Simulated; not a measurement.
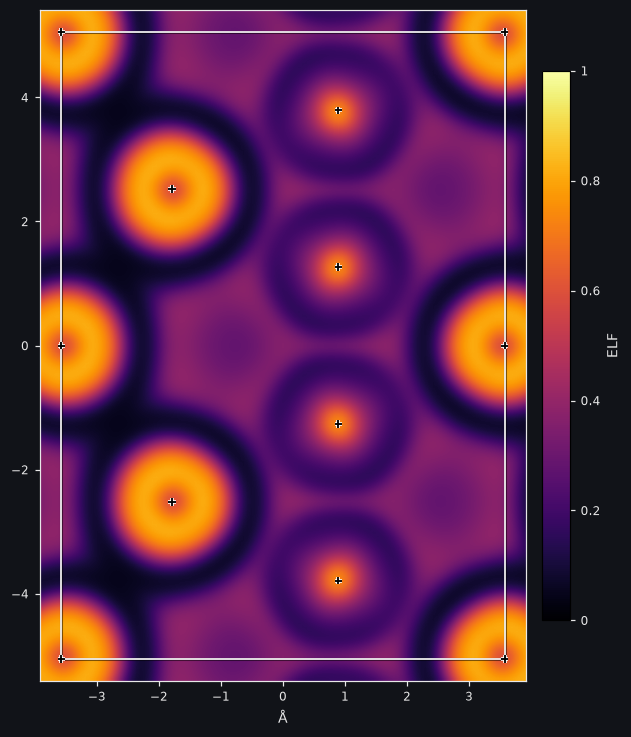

The ELF on a plane through atoms (crosses mark nuclei in the plane).

The calculation used DFT r2SCAN, scalar-relativistic, plane waves, PAW.

Candidates:
A. YbNi2, a = 7.15 Å, b = 7.15 Å, c = 7.15 Å, α = 90.00°, β = 90.00°, γ = 90.00°. Space group Fd-3m; started from the MgCu2 prototype; changed on purpose from its base cell (volume × 1.040); computed pressure about −4 GPa in this cell; no Hubbard U on the f states and no spin–orbit coupling; spin-polarised.
B. YbSi2, a = 4.05 Å, b = 4.05 Å, c = 3.94 Å, α = 90.00°, β = 90.00°, γ = 120.00°. Space group P6/mmm; started from the AlB2 prototype; computed without spin polarisation; no Hubbard U on the f states and no spin–orbit coupling.
C. YP, a = 3.47 Å, b = 3.47 Å, c = 3.47 Å, α = 90.00°, β = 90.00°, γ = 90.00°. Space group Pm-3m; started from the CsCl prototype, which need not be the ambient phase.

> Which candidate gave the map?

Candidate A: YbNi2 on the (110) plane of the conventional cell, which holds Yb and Ni. Ni–Ni (2.53 Å): the ELF is about 0.30 at the midpoint: no localised pair shows between them. Yb–Ni (2.96 Å): the ELF is about 0.15 at the midpoint: no localised pair shows between them.

Timing: 3 timed runs behind this (r2SCAN single point; inputs of 2 to 6 atoms) needed 2.9 to 55 s of wall time each, on 2 to 4 threads of Arm Neoverse V2. Launch command of the longest: `dft run input.yaml --threads 4 --pin off --max-ram 7168MiB --backend cpu --events-out ev --progress --plain --runs-dir out`. The hosts were shared, so the times are rough. The program was a development build.
